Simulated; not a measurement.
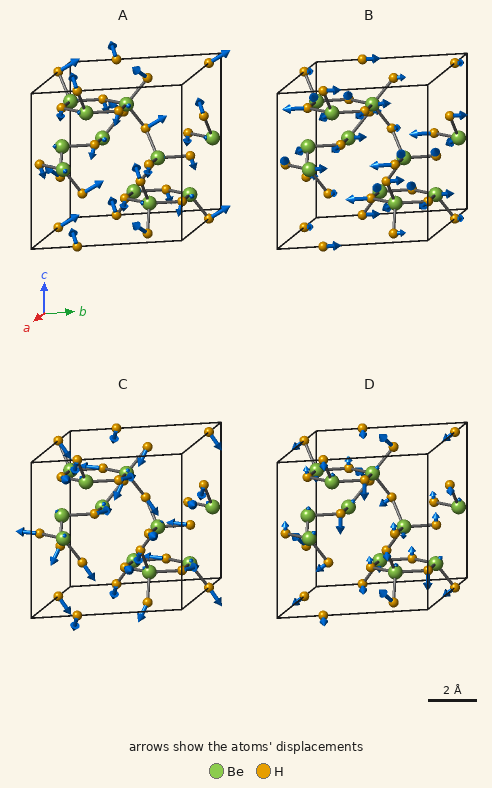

Four optical modes of a crystal of BeH₂ (a generated structure) at the zone centre, in no order (one member of each degenerate set). Displacements are drawn as blue arrows; their common scale and sign are arbitrary. Style: ball-and-stick. Shown: the conventional cell (3 times the calculation's cell), slightly off an axis. Lengths and directions refer to the drawn axes.

The calculation used an electronic-structure code, DFT PBE, scalar-relativistic, plane waves, PAW. Set-up: plane-wave cutoff 420 eV; k-point mesh 6 × 6 × 6; occupations fixed; no spin polarisation.

Frequencies are those without the non-analytic (LO–TO) term.

Order them from the lowest to the highest frequency (imaginary ones first).

Answer. A (86i cm⁻¹), B (446 cm⁻¹), D (552 cm⁻¹), C (2021 cm⁻¹). A, A₂: The Be–H bond lengths don't change to first order, so for these it is a bending, tilting or sliding motion; the kinetic energy is shared as H 83 %, Be 17 %. B, E: It mainly bends the Be–H bonds; the kinetic energy is shared as Be 82 %, H 18 %. D, E: It mainly bends the Be–H bonds; the kinetic energy is shared as H 63 %, Be 37 %. C, A₂: Of the bonds it mainly stretches Be–H, some lengthening while others shorten; the kinetic energy is shared as H 93 %, Be 7 %.

Run time: the PBE phonon run behind this took 4.5 min (wall time) on one thread of Arm Neoverse V2, with a peak memory of 0.73 GiB. Command: `dft run input.yaml --threads 1 --pin off --max-ram 2560MiB --backend cpu --events-out ev --progress --plain --runs-dir out`. The host was shared with other jobs. The program was a development build.
